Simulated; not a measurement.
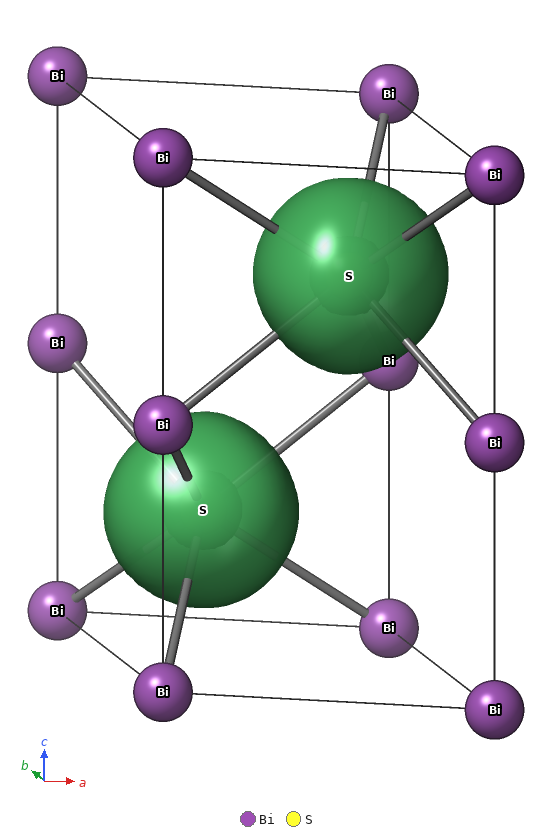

*BiS. Isosurface of the ELF at 0.65 (green), seen slightly off an axis. Only the valence region is drawn (cores and ρ < 0.01 e/Å³ removed). Sticks mark near contacts.*

Space group P6₃/mmc; started from the NiAs prototype, which need not be the ambient phase.

These are results of an electronic-structure code, DFT r2SCAN, scalar-relativistic, plane waves, PAW, not measurements.

Question: Describe the localisation domains.

Answer: The surface consists of two regions wrapped around S (the valence shell of each), counted in one cell of 4 atoms. Regions shared between cells count once.

Values along some short contacts:
Bi–S (3.01 Å): the ELF peaks at about 0.85 in the valence shell of S, 0.8 Å from its nucleus, and drops to about 0.25 between the two atoms.

Question: Metal or insulator at this level of theory?

Answer: It is gapless in this calculation (a metal or semimetal).

Run time: the r2SCAN single point behind this (4 atoms in its input) took 12 s on 2 threads of Arm Neoverse V2, with a peak memory of 0.67 GiB. The host was shared, so the time is rough. The program was a development build.
